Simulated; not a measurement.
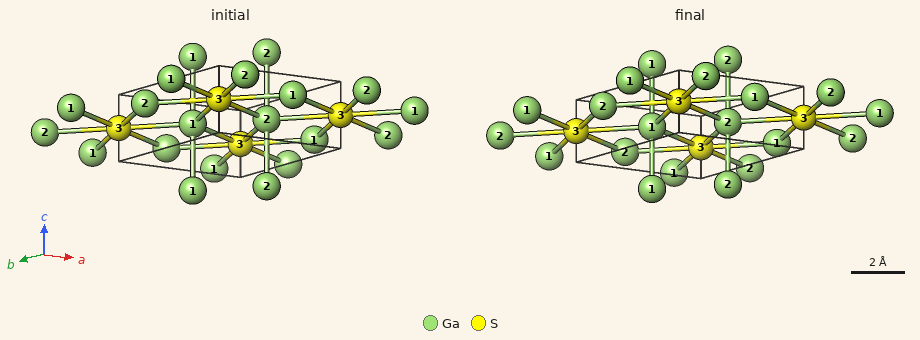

The structure of solid Ga₂S (a generated structure, set up in P6/mmm) before (left) and after (right) a relaxation, at one scale.

Style: ball-and-stick. Shown: the cell of the calculation, from a free direction.

Level of theory: DFT PBE, scalar-relativistic, plane waves, PAW.

Input file:
```yaml
crystal:
  lattice:
    - [4.9277566093, 0.0, 0.0]
    - [-2.4638783046, 4.2675624073, 0.0]
    - [0.0, 0.0, 2.7075300219]
  atoms:
    - { symbol: Ga, position: [0.3333333333, 0.6666666667, 0.5] }
    - { symbol: Ga, position: [0.6666666667, 0.3333333333, 0.5] }
    - { symbol: S, position: [0.0, 0.0, 0.5] }
basis:
  ecutwfc: 420
kpoints:
  mp_grid: { grid: [12, 12, 18] }
hamiltonian:
  xc: pbe
scf:
  occupations: { method: gaussian, width: 0.1 }
output:
  forces: true
  stress: true
  eigenvalues: true
relax:
  adjacent_minimum: "off"
  f_tol: 0.01
  max_steps: 80
  cell: { stress_tol: 0.05 }
```

Command:
```bash
dft run input.yaml --threads 1 --pin off --max-ram 2048MiB --backend cpu --events-out ev --progress --plain --runs-dir out
```

What changed between the two?

Answer. After 4 accepted moves (6 points after the start) the energy has fallen by 70.8 meV per cell of the calculation. All forces vanish by symmetry, so only the cell relaxes. Pressure: −0.65 GPa at the start and −0.03 GPa at the end. The line search rejected the trial step at point 3 of the run, counted from 0. At 1 point the geometry stayed and the basis and grid were re-selected for the new cell (energy shift of 0.2 meV per cell of the calculation at most each time). No atom moves by more than 0.005 Å relative to the cell. The volume changes by −1.8 %, with a = b 4.928 → 5.057 Å (+2.6 %), c 2.708 → 2.526 Å (−6.7 %). Among the contacts that change: Ga1–Ga1 2.708 → 2.526 Å, Ga1–S3 2.845 → 2.920 Å. The space group stays P6/mmm (No. 191). Cost: 66 s on 1 thread of Intel(R) Xeon(R) Platinum 8488C (Sapphire Rapids), with other jobs on the host, peak memory 0.53 GiB.
